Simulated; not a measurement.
# CdI2: geometry relaxation (part 1 of 2)

System: CdI2 (R-3m, 3 atoms in the cell).
Method: DFT, PBE-D4, plane waves, PAW, no spin polarisation.

The structure was built on a prototype by a generator. The geometry comes from this level: PBE.

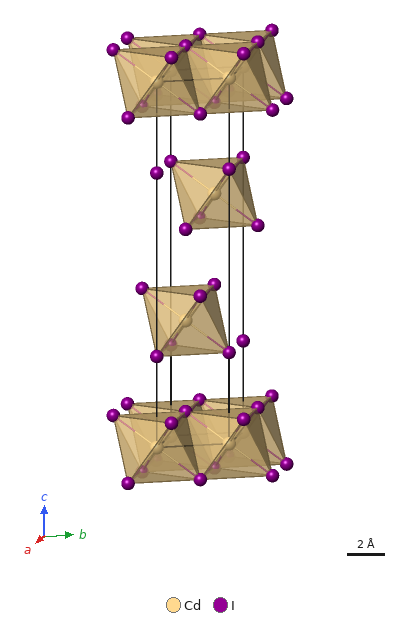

The starting structure (polyhedral view of the cell 3 times as large as that of the calculation, set on its symmetry axes, seen slightly off an axis; polyhedra are completed across the faces of the cell).

## The input
```yaml
crystal:
  lattice:
    - [2.1235578232, 1.2260366808, 6.8428634924]
    - [-2.1235578232, 1.2260366808, 6.8428634924]
    - [0.0, -2.4520733617, 6.8428634924]
  atoms:
    - { symbol: Cd, position: [0.0, 0.0, 0.0] }
    - { symbol: I, position: [0.2492026344, 0.2492026344, 0.2492026344] }
    - { symbol: I, position: [0.7507973656, 0.7507973656, 0.7507973656] }
kpoints:
  mp_grid: { grid: [6, 6, 6] }
hamiltonian:
  xc: pbe
  dispersion: d4
scf:
  occupations: { method: fermi_dirac, width: 0.02 }
relax:
  f_tol: 0.005
  cell: {}
output:
  write_density: true
  write_potential: true
  elf: true
  volumetric_format: npy
```

Machine: 2 threads of Intel Xeon @ 2.70GHz, 189 GiB of memory available, shared host.

Launched with:
```bash
dft run input.yaml --threads 2 --pin off --max-ram 2211MiB --backend cpu --events-out ev --progress --plain --runs-dir out
```

## What the program printed
```
basis.fft_grid_basis auto: the FFT boxes are laid along the combinations [[1, -1, 0], [0, 1, 0], [0, -1, 1]] of the cell's own vectors, 4.247, 7.269 and 4.247 Å long. The dense box has 30×50×30 points. Along the cell's own vectors, as sized, it would have 50×50×50, 2.78 times as many. Of the 12 symmetry operations that the crystal satisfies within crystal.symmetry.tolerance (time reversal apart; of a slab, those that keep its plane) the dense box along the cell's own vectors carries 12, and the one as laid loses 8 of those. basis.fft_grid_basis: typed keeps the cell's own vectors: state it where this run's energies or levels are differenced outside the engine with another run's, or held beside a run that keeps those vectors. Those combinations have planes normal to reciprocal vector 3, as the cell's own vectors have. Each planar average written beside output.write_density, output.write_potential has a row for each plane of the box: 30. The volumetric files lie along those combinations, not along the cell's own vectors: a cube or XSF file states them, and fields.json those of NumPy files.
Engine: dft, x86_64-unknown-linux-gnu
Pseudopotentials: kind: paw
Pseudopotential: Cd, paw, valence charge 20, recommended cutoff 420 eV (normal), Cd.paw
Pseudopotential: I, paw, valence charge 17, recommended cutoff 420 eV (normal), I.paw
Functional definition: PBE
  parameter kappa = 0.804
  parameter beta = 0.06672455060314922
  exchange = pbe_x(kappa = kappa, mu = beta*pi^2/3)
  correlation = pbe_c(beta = beta)
Crystal: 3 atoms, lattice volume = 106.895 Å³
Basis set: ecut = 420 eV, 2063 PW (Γ), FFT grids on a1−a2, a2, −a2+a3, exchange–correlation on 60×100×60 points (8 copies of the dense FFT grid, shifted against one another)
Bands: 33, of which v1, the nominal top of the filled ones, is band 27 counted from 1 (26 counted from 0)
Symmetry: 12 space group operations
Space group: R-3m (ITA 166), of the structure as read, at distance tolerance 4.7e-5 Å
k-points: 32 of 216
Non-local potential: Cd, projectors of the file, l = 0: 3, l = 1: 2, l = 2: 2, l = 3: 1
Non-local potential: I, projectors of the file, l = 0: 2, l = 1: 2, l = 2: 2, l = 3: 2
PAW form: soft (Blöchl's): semilocal exchange-correlation on the pseudo side does not see the compensation charge
PAW one-centre angular grid: Cd, 590 points (default); XC on 64 Gauss nodes
PAW one-centre angular grid: I, 590 points (default); XC on 64 Gauss nodes
Initial density: superposition of atomic densities (neutral atoms: chi_scale 0, normalization atom), corrected by the library's trained network
Initial wavefunctions: pseudopotential atomic-orbital guess
Functional: x = pbe(κ = 0.804, μ = 0.2195149727645171), c = pbe(β = 0.06672455060314922)
SCF iter   1: F=—  HF=-23283.054703 eV  |F-HF|=—  |Δ(HF+E_count)|=         —  Δρ=6.29e-4  dr2=5.50e-4  ethr=1.77e-3  ⟨swp⟩=7.7  Hψ=4844  notcnv=0  defer=1
preconditioner: auto → Resta (q_TF=auto, 2.435 Å⁻¹)  ε∞=3.5  [insulator: Δε(μ)=1.996 eV  Ē_g=11.592 eV  σ=0.020 eV  W_gap=1.00  n_scr=28 (ndim 8)  ℏωp=18.3 eV  f_vac=0.128  D(μ)=0.00/eV (n_scr^D=0)  ε∞_Penn≈3.5]
SCF iter   2: F=—  HF=-23283.054949 eV  |F-HF|=—  |Δ(HF+E_count)|=   2.46e-4  Δρ=4.32e-4  dr2=5.11e-4  ethr=1.02e-6  ⟨swp⟩=3.1  Hψ=2597  notcnv=0  defer=40
SCF iter   3: F=—  HF=-23283.054977 eV  |F-HF|=—  |Δ(HF+E_count)|=   2.80e-5  Δρ=1.95e-4  dr2=3.47e-5  ethr=9.47e-7  ⟨swp⟩=2.0  Hψ=1186  notcnv=0  defer=40
SCF iter   4: F=—  HF=-23283.055009 eV  |F-HF|=—  |Δ(HF+E_count)|=   3.18e-5  Δρ=6.35e-5  dr2=7.33e-6  ethr=6.43e-8  ⟨swp⟩=2.0  Hψ=1684  notcnv=0  defer=40
SCF iter   5: F=—  HF=-23283.055017 eV  |F-HF|=—  |Δ(HF+E_count)|=   8.09e-6  Δρ=2.56e-5  dr2=1.87e-6  ethr=1.36e-8  ⟨swp⟩=3.0  Hψ=2136  notcnv=0  defer=40
SCF iter   6: F=—  HF=-23283.055018 eV  |F-HF|=—  |Δ(HF+E_count)|=   1.09e-6  Δρ=1.48e-5  dr2=3.58e-7  ethr=3.46e-9  ⟨swp⟩=2.1  Hψ=1271  notcnv=0  defer=40
SCF iter   7: F=—  HF=-23283.055018 eV  |F-HF|=—  |Δ(HF+E_count)|=   1.34e-7  Δρ=5.52e-6  dr2=1.00e-7  ethr=1.85e-10  ⟨swp⟩=9.0  Hψ=6176  notcnv=0
SCF iter   8: F=-23283.055018 eV  HF=-23283.055018 eV  |F-HF|=1.34e-8  |Δ(HF+E_count)|=   2.74e-9  Δρ=2.42e-6  dr2=1.90e-8  ethr=1.85e-10  ⟨swp⟩=8.9  Hψ=5693  notcnv=0
SCF 1 converged in 8 iterations: F = -23283.055018 eV  dr2 = 1.90e-8
  greatest PAW one-centre occupation: 1.000 electrons in one spin orbital (limit 2), on the Cd atom at site 0 (counted from 0), in its partial waves of l = 0
relax step   1: F+E_penalty+E_count = -23283.05501793 eV  Δ(F+E_penalty+E_count) = +0.000e0 eV  max|allowed force component| = 4.877e-3 eV/Å  Δτ_max = 0.0000 Å  P = -0.067 GPa  Ω = 106.895 Å³  (8 SCF iters, dr2 threshold 1.00e-7 eV, accepted)
Crystal: 3 atoms, lattice volume = 106.583 Å³
Initial density: handed on by an earlier stage of this run
Initial wavefunctions: those handed on with the density
iter 1 solved again at ethr=3.14e-7 eV; its pass at ethr=3.10e-3 eV (dr2=1.70e-4 eV) is discarded
SCF iter   1: F=—  HF=-23283.055168 eV  |F-HF|=—  |Δ(HF+E_count)|=         —  Δρ=2.07e-4  dr2=1.61e-4  ethr=3.14e-7  ⟨swp⟩=2.8  Hψ=5267  notcnv=0
preconditioner: auto → Resta (q_TF=auto, 2.436 Å⁻¹)  ε∞=3.5  [insulator: Δε(μ)=1.995 eV  Ē_g=11.596 eV  σ=0.020 eV  W_gap=1.00  n_scr=28 (ndim 8)  ℏωp=18.3 eV  f_vac=0.126  D(μ)=0.00/eV (n_scr^D=0)  ε∞_Penn≈3.5]
SCF iter   2: F=—  HF=-23283.055143 eV  |F-HF|=—  |Δ(HF+E_count)|=   2.49e-5  Δρ=7.14e-5  dr2=1.00e-5  ethr=2.98e-7  ⟨swp⟩=3.0  Hψ=1787  notcnv=0
SCF iter   3: F=—  HF=-23283.055125 eV  |F-HF|=—  |Δ(HF+E_count)|=   1.80e-5  Δρ=3.06e-5  dr2=9.36e-7  ethr=1.86e-8  ⟨swp⟩=2.0  Hψ=1188  notcnv=0
SCF iter   4: F=—  HF=-23283.055125 eV  |F-HF|=—  |Δ(HF+E_count)|=   3.13e-9  Δρ=9.47e-6  dr2=1.05e-7  ethr=1.73e-9  ⟨swp⟩=2.0  Hψ=1467  notcnv=0
SCF iter   5: F=-23283.055125 eV  HF=-23283.055125 eV  |F-HF|=1.23e-8  |Δ(HF+E_count)|=   2.43e-8  Δρ=2.85e-6  dr2=1.08e-8  ethr=2.78e-11  ⟨swp⟩=8.0  Hψ=5635  notcnv=0
SCF 2 converged in 5 iterations: F = -23283.055125 eV  dr2 = 1.08e-8
relax step   2: F+E_penalty+E_count = -23283.05512548 eV  Δ(F+E_penalty+E_count) = -1.076e-4 eV  max|allowed force component| = 3.364e-3 eV/Å  Δτ_max = 0.0023 Å  P = -0.004 GPa  Ω = 106.583 Å³  energy of the carried Pulay correction = +5.372e-5 eV  (5 SCF iters, dr2 threshold 1.50e-8 eV, accepted)
Initial wavefunctions: pseudopotential atomic-orbital guess (no wavefunctions were taken with the density)
iter 1 solved again at ethr=5.76e-7 eV; its pass at ethr=3.10e-3 eV (dr2=3.11e-4 eV) is discarded
SCF iter   1: F=—  HF=-23283.055071 eV  |F-HF|=—  |Δ(HF+E_count)|=         —  Δρ=5.86e-6  dr2=1.65e-8  ethr=5.76e-7  ⟨swp⟩=3.3  Hψ=7673  notcnv=0
eigensolver tolerance schedule: the retry pair's looser diagonalisation over-reported the residual by 18851.46 of it (diagonalisation noise at an unbounded share of the residual, at the tolerance the schedule requests for it); recorded, not acted on — ethr = c·dr2/N_el stays at c = 1.0e-1
preconditioner: auto → Resta (q_TF=auto, 2.436 Å⁻¹)  ε∞=3.5  [insulator: Δε(μ)=1.998 eV  Ē_g=11.593 eV  σ=0.020 eV  W_gap=1.00  n_scr=28 (ndim 8)  ℏωp=18.3 eV  f_vac=0.126  D(μ)=0.00/eV (n_scr^D=0)  ε∞_Penn≈3.5]
SCF iter   2: F=—  HF=-23283.055078 eV  |F-HF|=—  |Δ(HF+E_count)|=   6.63e-6  Δρ=2.60e-6  dr2=5.86e-9  ethr=3.06e-11  ⟨swp⟩=3.0  Hψ=2163  notcnv=0
SCF iter   3: F=—  HF=-23283.055078 eV  |F-HF|=—  |Δ(HF+E_count)|=   6.62e-9  Δρ=1.03e-6  dr2=1.57e-9  ethr=1.09e-11  ⟨swp⟩=2.0  Hψ=1265  notcnv=0
SCF iter   4: F=—  HF=-23283.055078 eV  |F-HF|=—  |Δ(HF+E_count)|=   3.00e-9  Δρ=2.74e-7  dr2=1.00e-10  ethr=2.91e-12  ⟨swp⟩=2.0  Hψ=1464  notcnv=0
SCF iter   5: F=-23283.055078 eV  HF=-23283.055078 eV  |F-HF|=1.46e-11  |Δ(HF+E_count)|=  2.55e-10  Δρ=7.66e-8  dr2=1.19e-11  ethr=1.00e-12  ⟨swp⟩=7.8  Hψ=5156  notcnv=0
SCF 3 converged in 5 iterations: F = -23283.055078 eV  dr2 = 1.19e-11
relax step   3: F+E_penalty+E_count = -23283.05507778 eV  Δ(F+E_penalty+E_count) = +4.770e-5 eV  max|allowed force component| = 3.351e-3 eV/Å  Δτ_max = 0.0000 Å  P = -0.004 GPa  Ω = 106.583 Å³  stress off target by 8.07e-3 GPa  SCF on the basis re-selected at this cell (its energy is not comparable with the rows above)  (5 SCF iters)
```

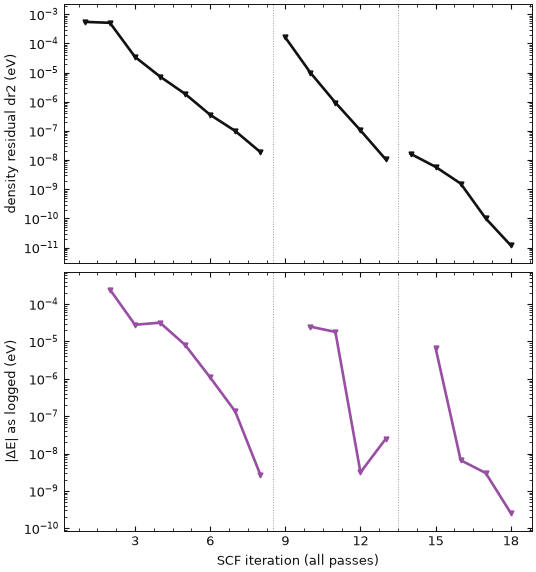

Convergence of the self-consistent field: density residual dr2 and size of the energy change against the SCF iteration. The dotted lines part the SCF passes of the relaxation: geometry steps, rejected trials and re-solves on a re-selected basis. The passes take 8, 5 and 5 iterations.

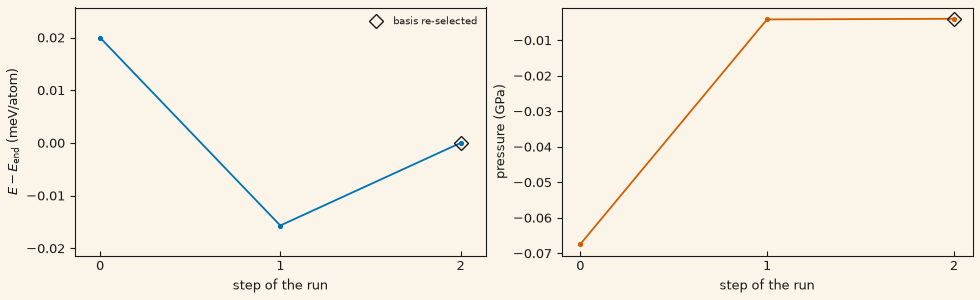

Progress of the relaxation, step by step (the first geometry is step 0 here and step 1 in the log). After 1 geometry step the energy has fallen by next to nothing (0.0 meV per atom). The largest force component goes from 0.0049 to 0.0034 eV/Å. The pressure goes from −0.07 to 0.00 GPa. No atom moves by more than 0.005 Å relative to the cell. The volume changes by −0.3 %, with a = b 4.247 → 4.242 Å (−0.1 %), c 20.529 → 20.516 Å (−0.1 %). The space group stays R-3m (No. 166). A last SCF at the same geometry on a re-selected plane-wave basis shifts the energy by +0.0 meV per atom.

```
basis re-selected at this cell: Δ(F+E_penalty+E_count) = +4.770e-5 eV, ΔP = +0.000 GPa vs the last step (what re-selecting the basis moved, of the pressure what is left beyond the Pulay correction that the steps carried, after the strain that the cell walked since its last selection, with what the two solves' SCF thresholds leave and, on support functions, any second-order correction that the steps lacked; it is no measure of the basis error at this ecutwfc). This SCF's stress stands 8.07e-3 GPa from its target on what of the cell is left free (relax.cell.stress_tol is 5.00e-2 GPa) and its largest allowed force component is 3.35e-3 eV/Å (relax.f_tol is 5.00e-3 eV/Å): within both
SCF converged after 5 iterations
Free energy (F): -23283.055078 eV
Harris-Foulkes:  -23283.055078 eV  (|F-HF|=1.46e-11)
Internal energy: -23283.055078 eV  (E = F + TS)
E sigma→0 (E₀):  -23283.055078 eV
Fermi energy:    7.339808 eV
--- Per-component energies (eV) ---
  E_band       = -1254.029140
  E_kinetic    = 882.218998
  E_local      = -8297.939235  (includes V_loc(G=0)·N_el)
  E_nonlocal   = -147.334929
  E_hartree    = 4080.633869
  E_xc         = -432.204649
  E_vxc        = -477.920103  (∫ρ·V_xc dr)
  E_paw        = -13716.476253  (= ΣΔE_a)
  E_vpaw       = -1374.321521  (= ΣTr[D̂ρ^β])
  E_aug_tail   = 0.000040  (compensation charges beyond the density's cutoff)
  E_ewald      = -5650.880154
  E_disp       = -1.072764  (pairwise vdW)
  E_smearing   = -0.000000  (= −TS)
  E_closure    = 0.000000  (closes the sum)
  Σ components = -23283.055078   (vs F -23283.055078, Δ=0.00e0)
--- Forces (eV/Å), atoms counted from 1 ---
  atom   1  Cd     0.00000000     0.00000000    -0.00000000
  atom   2  I      0.00000000    -0.00000000     0.00335133
  atom   3  I      0.00000000     0.00000000    -0.00335133
  max |Σ_I F_I| component: 5.26e-31 eV/Å
--- Stress (GPa, compression-positive) ---
       -0.001873       0.000000       0.000000
        0.000000      -0.001873       0.000000
        0.000000       0.000000      -0.008073
  P = ⅓ Tr σ = -0.0039 GPa (-0.039 kbar)
```

Timing: the PBE-D4 relaxation behind this (3 atoms in its input) took 11 s of wall time on 2 threads of Intel Xeon at 2.7 GHz. The machine was shared with other jobs. The program was a development build.
